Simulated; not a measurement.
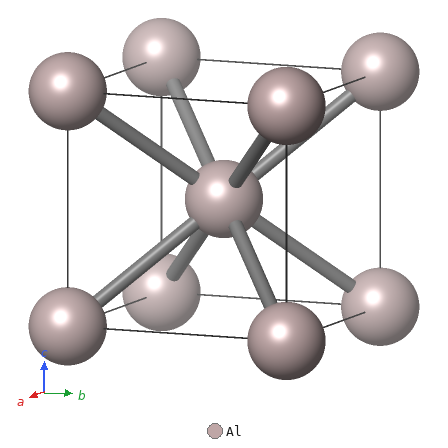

System: Al, space group Im-3m (No. 229). The picture shows the conventional cell.

Starting cell:
```cif
data_structure
_symmetry_space_group_name_H-M 'P 1'
_symmetry_Int_Tables_number 1
_cell_length_a 2.8166
_cell_length_b 2.8166
_cell_length_c 2.8166
_cell_angle_alpha 109.471
_cell_angle_beta 109.471
_cell_angle_gamma 109.471
_cell_volume 17.20
loop_
_atom_site_label
_atom_site_type_symbol
_atom_site_fract_x
_atom_site_fract_y
_atom_site_fract_z
_atom_site_occupancy
Al1 Al 0.00000 0.00000 0.00000 1
```

Calculation: plane-wave DFT, scalar-relativistic PAW made under PBE with cores redone for the functional, no dispersion; the given relaxed cell is scaled uniformly, energy at zero smearing counts from the unscaled cell, pressure at the given Fermi-Dirac smearing is positive in compression. Level: revPBE, no spin polarisation.

- wave cutoff: 420 eV
- smearing width: 0.1 eV
- k mesh: 15×15×15

V(given) is 17.20 Å³/atom.

Predict the energy change per atom and pressure against V/V(given). The V/V(given) takes the values 0.88, 0.92, 0.96, 1.00, 1.04, 1.08, 1.12.

A third-order Birch–Murnaghan fit gives V0 = 17.16 Å³/atom, B0 = 67.1 GPa and B′ = 4.5. The energy change per atom is 62.52 meV at V/V(given) 0.88 and 43.89 meV at 1.12; the lowest computed point is at V/V(given) 1.00 (0.00 meV). The pressure falls from 11.19 GPa at V/V(given) 0.88 to −5.96 GPa at 1.12, and changes sign near 1.00.

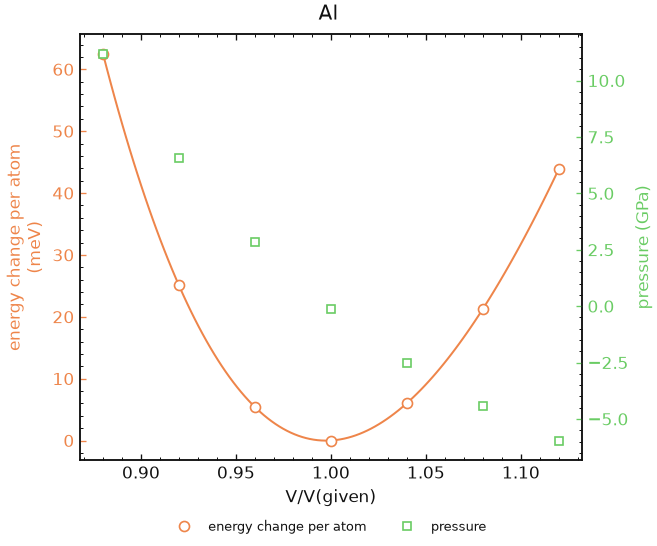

Run times: 7 timed runs behind this (revPBE equation of state) took 0.46 to 0.66 s of wall time each (median 0.49 s), on 2 threads (processor not recorded). The program was a development build.
